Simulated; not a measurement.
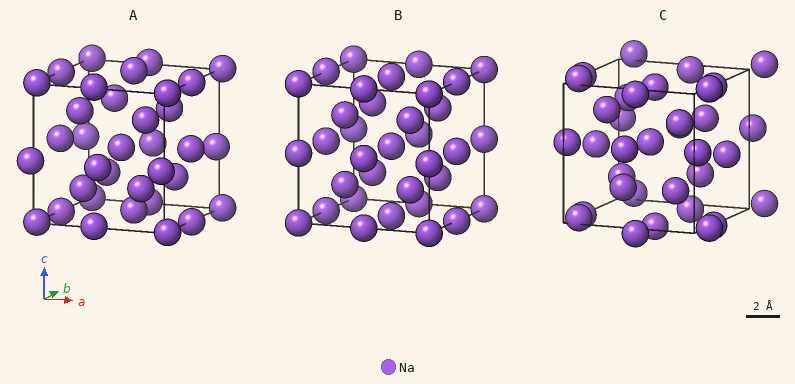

A Born-Oppenheimer molecular dynamics run of a 16-atom cell of Na, 420 fs long. The cell was cut from the bcc crystal. 3 frames in shuffled order; frame B is the first. Style: spheres-only. Shown: the simulation cell, slightly off an axis. Atoms are followed out of the cell.

Level of theory: DFT PBE, scalar-relativistic, plane waves, PAW. Set-up: plane-wave cutoff 420 eV; k-point mesh 1 × 1 × 1; Fermi-Dirac smearing 0.1 eV; volume 1.1 times that of the reference cell; Langevin thermostat (NVT); set temperature 900 K; time step 2 fs; friction 0.02 per fs.

### Put the frames in order of time.

B, A, C, at 0 fs, 46 fs, 420 fs; the root-mean-square distance from the start grows as 0.00, 0.37, 0.72 Å. In the second half of the run the atoms are, in the root-mean-square, this far from where they began (common drift taken out): Na 0.69 Å. Against the typical shortest distance between atoms in the first frame, about 3.8 Å these are large excursions, but over 420 fs one can't yet tell strong vibration from the start of diffusion.

Limits of the set-up: the k-point mesh may be coarse for a cell with partly filled bands.

Cost: 10 min on 1 thread of Arm Neoverse V2 (shared host), peak memory 0.52 GiB.
